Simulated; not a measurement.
```
Fe P Se
1.0
    -3.07086    5.31888    0.00000
     6.14171    0.00000    0.00000
     0.00000    0.00000  -17.29527
Fe P Se
6 6 18
Direct
  0.33333 0.66667 0.83120
  0.66667 0.33333 0.49787
  0.00000 0.00000 0.16453
  0.00000 0.00000 0.83547
  0.33333 0.66667 0.50213
  0.66667 0.33333 0.16880
  0.66667 0.33333 0.77062
  0.00000 0.00000 0.43728
  0.33333 0.66667 0.10395
  0.66667 0.33333 0.89605
  0.00000 0.00000 0.56272
  0.33333 0.66667 0.22938
  0.04637 0.33710 0.91296
  0.37970 0.00377 0.57963
  0.71304 0.67043 0.24629
  0.29073 0.95363 0.91296
  0.62406 0.62030 0.57963
  0.95740 0.28696 0.24629
  0.66290 0.70927 0.91296
  0.99623 0.37594 0.57963
  0.32957 0.04260 0.24629
  0.28696 0.32957 0.75371
  0.62030 0.99623 0.42037
  0.95363 0.66290 0.08704
  0.04260 0.71304 0.75371
  0.37594 0.37970 0.42037
  0.70927 0.04637 0.08704
  0.67043 0.95740 0.75371
  0.00377 0.62406 0.42037
  0.33710 0.29073 0.08704
```

Space group R-3; a generated structure, not necessarily the stable one; computed without spin polarisation.

The calculation used an electronic-structure code, DFT PBEsol, scalar-relativistic, plane waves, PAW.

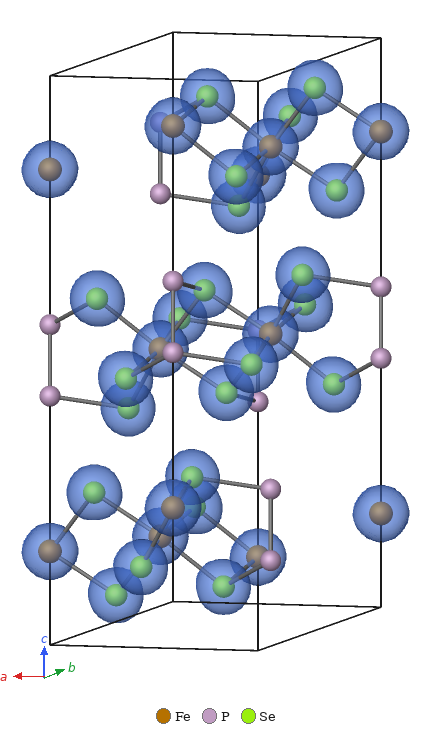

FePSe₃. Isosurface of the valence charge density (pseudo) at 1 e/Å³ (blue), seen at an oblique angle. Sticks mark near contacts.

Core electrons are frozen (PAW), and the valence fields are smoothed inside the atomic spheres.

> Which contacts does the surface bridge?

At this value the density breaks into separate islands; it holds about 70 % of the electrons treated as valence (semicore included). It bridges none of the near contacts. It is pinched off along the sampled P–P (2.17 Å), P–Se (2.34 Å) and Fe–Se (2.36 Å) contacts. On the grid the lowest density along these lines, outside the cores, is 0.85 e/Å³ (P–P, 2.17 Å), 0.65 e/Å³ (P–Se, 2.34 Å) and 0.51 e/Å³ (Fe–Se, 2.36 Å).

> Which way does charge flow, and how much by Bader's partition?

Electrons move from Fe and P towards Se. Bader charges: Fe +0.47, P +0.19 and Se −0.22 e.

> Does the calculation give a band gap?

It has no gap at the Fermi level in this calculation; for some compounds with open d or f shells that is a failure of the functional, or of the magnetic order tried, and not a property.

The PBEsol single point behind this (10 atoms in its input) took 5.2 min on 4 threads of Intel Xeon at 2.5 GHz (Skylake/Cascade Lake), with a peak memory of 4.1 GiB. Command: `dft run input.yaml --threads 4 --pin off --max-ram 10240MiB --backend cpu --events-out ev --progress --plain --runs-dir out`. The host was shared, so the time is rough. The program was a development build.
